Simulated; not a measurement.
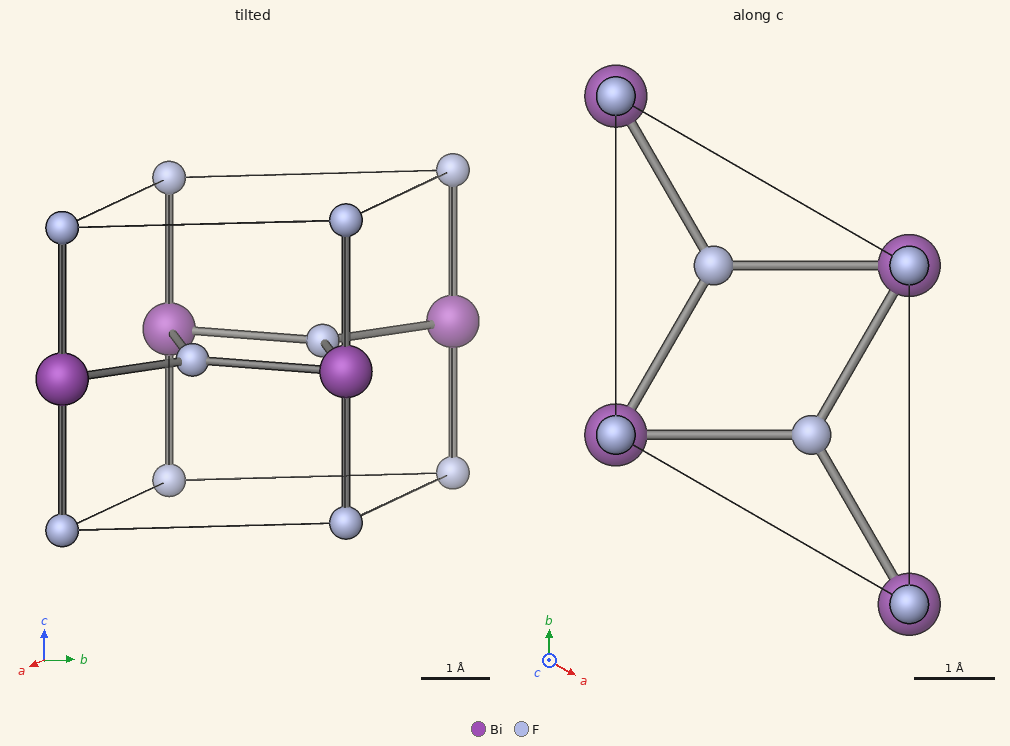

Crystal structure, ball-and-stick style, seen slightly off an axis and along the c axis. The edges of the conventional unit cell are marked.

BiF$_{3}$, space group P6/mmm (No. 191), a = 4.243 Å, b = 4.243 Å, c = 4.563 Å, α = 90.00°, β = 90.00°, γ = 120.00°. The structure was taken from a random cell made by a generator, so it need not be a real form of the compound. Earlier steps of the study may have refined or changed the cell and positions. It was the input of a calculation with the program.

This one geometry was computed with an electronic-structure code (DFT, plane waves, PAW) at four levels of theory: r2SCAN, HSE06, PBE with spin-orbit coupling and PBE.

### Which level gives the highest pressure at this volume, and what does that say about its equilibrium volume?

Highest: PBE with spin-orbit coupling (0.2 GPa) and PBE (0.0 GPa), which points to the largest equilibrium volume. Lowest, with the smallest volume: r2SCAN (-3.0 GPa) and HSE06 (-2.7 GPa). Levels within 0.5 GPa of each other can't be told apart.

### How does the band gap change with the level of theory?

PBE with spin-orbit coupling: a gap of 3.05 eV, direct; PBE: a gap of 4.22 eV, indirect; r2SCAN: a gap of 4.74 eV, indirect; HSE06: a gap of 5.51 eV, indirect.

### Collect the results in a table.

| level | cutoff (eV) | k-mesh of the run's cell | gap (eV) | pressure (GPa) |
| --- | --- | --- | --- | --- |
| r2SCAN | 500 | 6×6×6 | 4.74 | -3.0 |
| HSE06 | 420 | 6×6×4 | 5.51 | -2.7 |
| PBE with spin-orbit coupling | 420 | 6×6×6 | 3.05 | 0.2 |
| PBE | 420 | 6×6×6 | 4.22 | 0.0 |

Gaps are taken on the k-mesh or band path of each run.

Wall-clock times with 4 atoms in the input: PBE single point, 30 s; r2SCAN single point, 45 s; PBE single point with spin-orbit coupling, 63 s; HSE06 single point, 9.5 min. They ran on one thread of Arm Neoverse V1. Launch command: `dft run input.yaml --threads 1 --pin off --max-ram 2048MiB --backend cpu --events-out ev --progress --plain --runs-dir out`. Each time covers all that its run computed. The hosts were shared, and the program was a development build.
